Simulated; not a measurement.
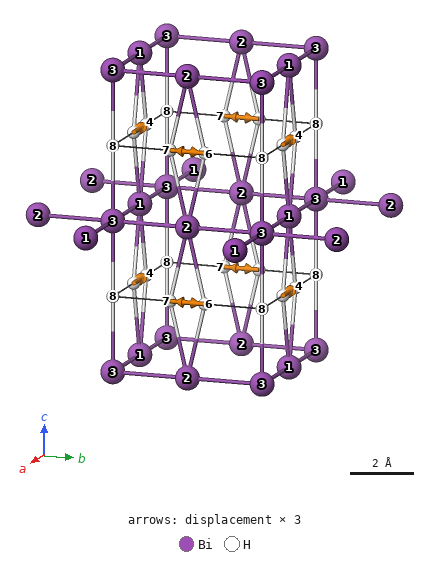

This is a relaxation of solid Bi$_{3}$H$_{5}$ (a generated structure, set up in P4/mmm) (coarse preliminary run). The starting structure is drawn; orange arrows show the displacements (the part carried along by the change of the cell is left out), magnified 3 times.

The picture is a ball-and-stick view of the cell of the calculation, seen slightly off an axis.

These are results of DFT PBE, scalar-relativistic, plane waves, PAW, not measurements.

Input file:
```yaml
crystal:
  lattice:
    - [5.05868248, 0.0, 0.0]
    - [0.0, 5.05868248, 0.0]
    - [0.0, 0.0, 4.939251]
  atoms:
    - { symbol: Bi, position: [0.5, 0.0, 0.5] }
    - { symbol: Bi, position: [0.0, 0.5, 0.5] }
    - { symbol: Bi, position: [0.0, 0.0, 0.5] }
    - { symbol: H, position: [0.3836585, 0.0, 0.0] }
    - { symbol: H, position: [0.6163415, 0.0, 0.0] }
    - { symbol: H, position: [0.0, 0.6163415, 0.0] }
    - { symbol: H, position: [0.0, 0.3836585, 0.0] }
    - { symbol: H, position: [0.0, 0.0, 0.0] }
basis:
  ecutwfc: 420
kpoints:
  mp_grid: { grid: [4, 4, 4] }
hamiltonian:
  xc: pbe
scf:
  occupations: { method: gaussian, width: 0.1 }
  lower_state_search: "off"
output:
  forces: true
  stress: true
  eigenvalues: true
relax:
  adjacent_minimum: "off"
  f_tol: 0.04
  max_steps: 70
  cell: { stress_tol: 0.4 }
```

Run as
```bash
dft run input.yaml --threads 1 --pin off --max-ram 2560MiB --backend cpu --events-out ev --progress --plain --runs-dir out
```

**Atoms of which element are displaced furthest, and by how much?**

Hydrogen: up to 0.35 Å, against 0.00 Å for bismuth.

**What did the optimiser do to the structure, and how much energy did it gain?**

The largest moves relative to the cell, 0.35 Å, are those of H4, H5, H6 and H7. H5 goes along −a. Bi stays in place. Cell: a = b 5.059 → 6.442 Å (+27.3 %), c 4.939 → 4.751 Å (−3.8 %). Volume +56.0 %. Near-neighbour distances that change, for instance: Bi1–Bi3 2.529 → 3.221 Å, H4–H5 1.177 → 0.797 Å, Bi1–H4 2.539 → 2.409 Å, Bi3–H8 2.470 → 2.375 Å. The space group stays P4/mmm (No. 123). Over 10 accepted moves (12 points after the start) the energy falls by 7.081 eV per cell of the calculation. Largest force component: 2.6 eV/Å at the start, 0.033 eV/Å at the end. The pressure goes from 26.76 to 0.02 GPa. The SCF was repeated twice at an unchanged geometry on a basis and grid sized afresh for the cell, which shifted the energy by 0.200 eV per cell of the calculation at most. The run took 63 s on 1 thread of Intel(R) Xeon(R) CPU @ 2.60GHz (Ice Lake), on a shared host, peak memory 0.51 GiB.

Limits of the set-up: without a dispersion correction the spacing of layers or molecules that only dispersion holds together is unreliable.
